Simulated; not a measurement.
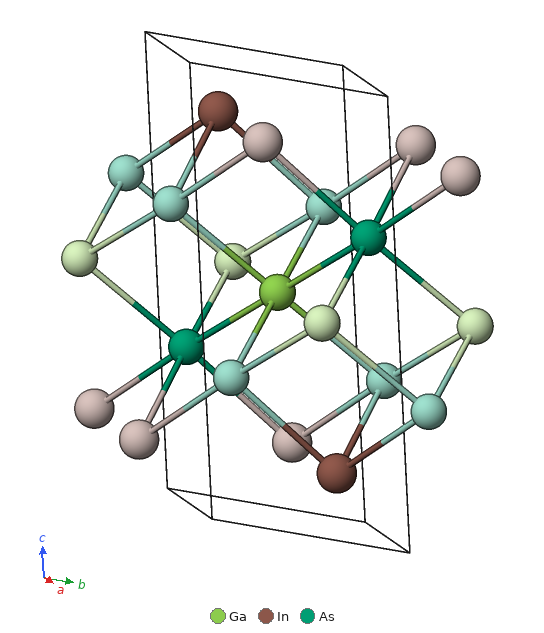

A ball-and-stick rendering, viewed slightly off an axis. The edges of the simulation cell are marked. Atoms of adjacent cells appear where they bond to atoms in the box, in fainter colours.

All computed values are from DFT, PAW plane waves, PBE. Settings: a 420 eV plane-wave basis, a 6×6×6 grid in reciprocal space, Fermi-Dirac smearing of 0.1 eV, no spin polarisation.

> How are the electrons shared out in a Bader analysis?

In +0.40 e; Ga +0.60 e; As -0.70 e.

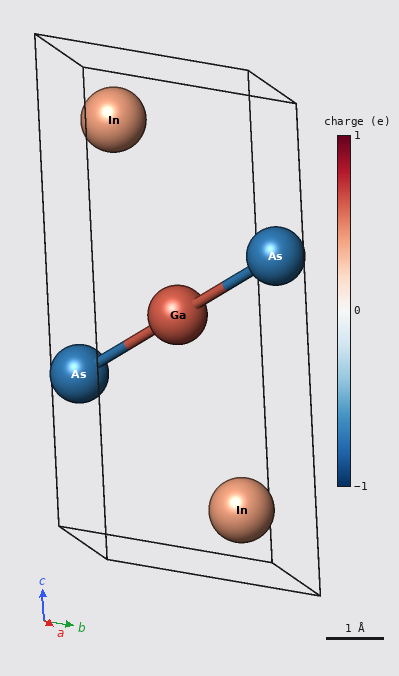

The atoms coloured by those charges.

Provenance: a generated cell, made by putting these elements into a known structure type (the compound may or may not exist in this form). The picture shows the end point of a geometry optimisation with the program, DFT, PAW plane waves, PBE.

The run behind this (5 atoms in its input) took 89 s on 2 threads (processor not recorded). The command was `dft run input.yaml --threads 2 --pin off --max-ram 2560MiB --backend cpu --events-out ev --progress --plain --runs-dir out`. The program was a development build.
